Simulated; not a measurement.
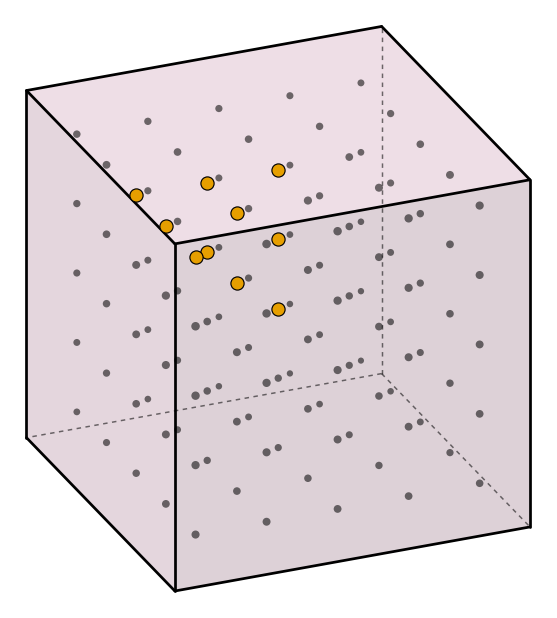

The Γ-centred 5×5×5 k-point mesh of a calculation on Ge (DFT, BLYP, plane waves (420 eV) with PAW, scalar-relativistic), folded into the first Brillouin zone of the 8-atom cell that was run; each point of the zone's surface is drawn once. One point of each star is marked in colour. Space group Pm-3n. The structure was generated and need not be a known form of this composition.

```
CELL_PARAMETERS angstrom
5.35904 0.00000 0.00000
0.00000 5.35904 0.00000
0.00000 0.00000 5.35904
ATOMIC_POSITIONS crystal
Ge 0.00000 0.00000 0.00000
Ge 0.50000 0.50000 0.50000
Ge 0.25000 0.00000 0.50000
Ge 0.75000 0.00000 0.50000
Ge 0.50000 0.25000 0.00000
Ge 0.50000 0.75000 0.00000
Ge 0.00000 0.50000 0.25000
Ge 0.00000 0.50000 0.75000
```

### To how many irreducible points do the crystal's point group and time reversal reduce the mesh (magnetic order left aside)?

10 of 125.

### List one member of each star with its weight, in the reciprocal vectors of this cell.

| k₁ | k₂ | k₃ | weight |
| --- | --- | --- | --- |
| 0 | 0 | 0 | 1 |
| 0 | 0 | 1/5 | 6 |
| 1/5 | 0 | 1/5 | 12 |
| 1/5 | 1/5 | 1/5 | 8 |
| 0 | 0 | 2/5 | 6 |
| 1/5 | 0 | 2/5 | 24 |
| 1/5 | 1/5 | 2/5 | 24 |
| 2/5 | 0 | 2/5 | 12 |
| 2/5 | 1/5 | 2/5 | 24 |
| 2/5 | 2/5 | 2/5 | 8 |

### How fine is the mesh?

Spacing |bᵢ|/nᵢ = 0.234, 0.234, 0.234 1/Å (2π included).

Time and hardware: the BLYP relaxation behind this (8 atoms in its input) took 11 s of wall time on 4 threads of Arm Neoverse V2, with a peak memory of 0.6 GiB. The command was `dft run input.yaml --threads 4 --pin off --max-ram 8192MiB --backend cpu --events-out ev --progress --plain --runs-dir out`. The host was shared with other jobs. The program was a development build.
